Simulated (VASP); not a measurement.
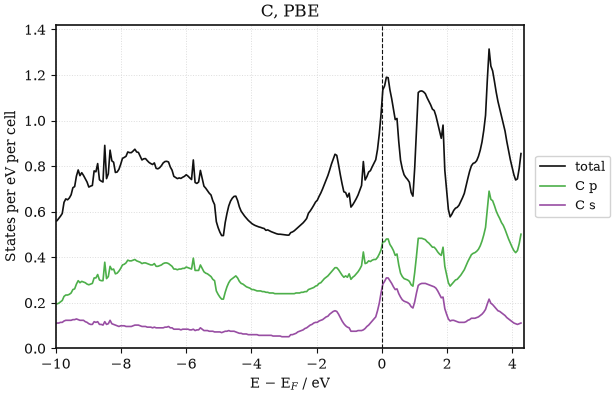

What does this figure show?

Density of states of C, space group Pm-3m (No. 221), 3 atoms in the cell (cubic a = 2.620 Å). VASP; PBE, VASP PAW PBE potentials, release 64 (C), no spin polarisation, no spin-orbit coupling, 10×10×10 k mesh in the self-consistent step, 520 eV cutoff, Gaussian smearing of 0.02 eV. Energies are counted from the Fermi level. The partial curves are projected inside the PAW spheres; the rest of the total lies in parts that aren't drawn and between the spheres.

It is a metal. The density of states at the Fermi level is about 1 per eV and cell (mean within 0.25 eV), or 0.34 per atom. By projected weight, the states within 0.3 eV of the Fermi level are C p (65 %) and C s (35 %).

The density of states was taken on a 15×15×15 mesh with the tetrahedron method. The cell was built by a generator and needn't be a form met in nature.

The VASP run behind this (3 atoms in its input) needed 19 s on one MPI rank of Intel Xeon Platinum 8559C (Emerald Rapids). The command was `mpirun -np 1 vasp_std > vasp.out`. The host was shared with other jobs.
